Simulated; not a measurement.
System: SbRh.

Input file:

```
crystal:
  lattice:
    - [0.0, 2.9521858295, 2.9521858295]
    - [2.9521858295, 0.0, 2.9521858295]
    - [2.9521858295, 2.9521858295, 0.0]
  atoms:
    - { symbol: Rh, position: [0.0, 0.0, 0.0] }
    - { symbol: Sb, position: [0.25, 0.25, 0.25] }
basis:
  ecutwfc: 500
  ecutrho_ratio: 4
kpoints:
  mp_grid: { grid: [12, 12, 12] }
hamiltonian:
  xc: r2scan
scf:
  occupations: { method: gaussian, width: 0.05 }
output:
  forces: true
  stress: true
  eigenvalues: true
  populations: true
  write_density: true
  write_potential: true
  elf: true
  volumetric_format: npy
```

Command:

```sh
dft run input.yaml --threads 2 --pin off --max-ram 2662MiB --backend cpu --events-out ev --progress --plain --runs-dir out
```

Below, planes, directions and counts refer to the conventional cell (a = 5.90 Å, b = 5.90 Å, c = 5.90 Å, α = 90.00°, β = 90.00°, γ = 90.00°).

Space group F-43m; started from the zincblende prototype, which need not be the ambient phase; computed pressure about −2 GPa in this cell; computed without spin polarisation.

The calculation used an electronic-structure code, DFT r2SCAN, scalar-relativistic, plane waves, PAW.

What will maps of the valence pseudo-density and electron localisation function show?

Sb–Rh (2.56 Å): ρ is about 0.52 e/Å³ halfway; the ELF is about 0.45 at the midpoint.

Metal or insulator at this level of theory?

It has no gap at the Fermi level at this level of theory.

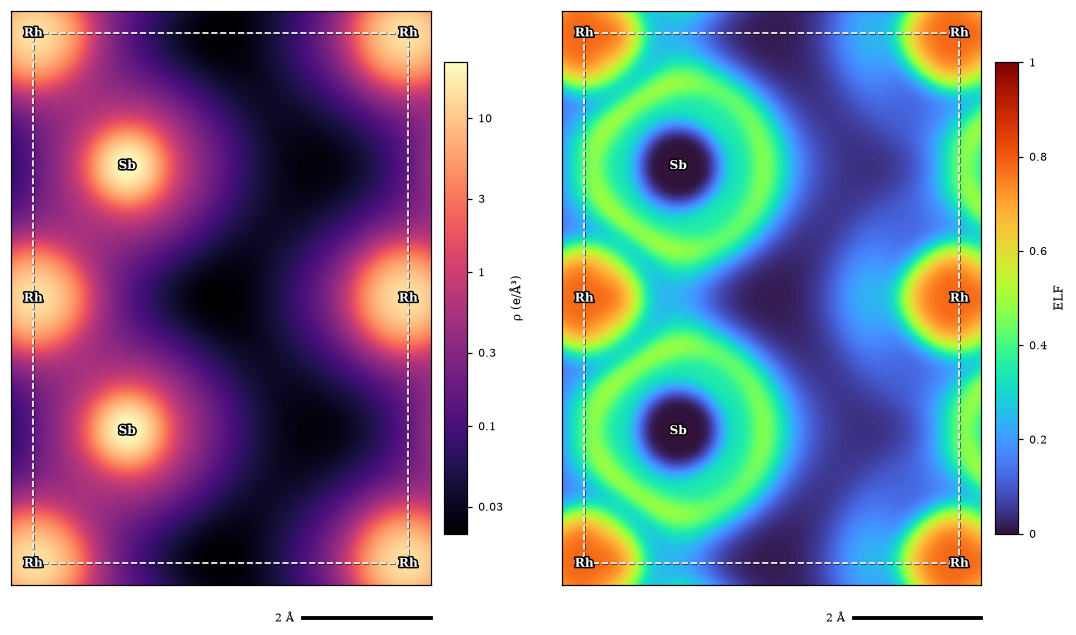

Computed valence pseudo-density and electron localisation function on the (011) plane of the conventional cell, in this order. 

Run time: the r2SCAN single point behind this (2 atoms in its input) took 8.6 s of wall time on 2 threads of Arm Neoverse V2, with a peak memory of 0.53 GiB. The host was shared, and the program was a development build.
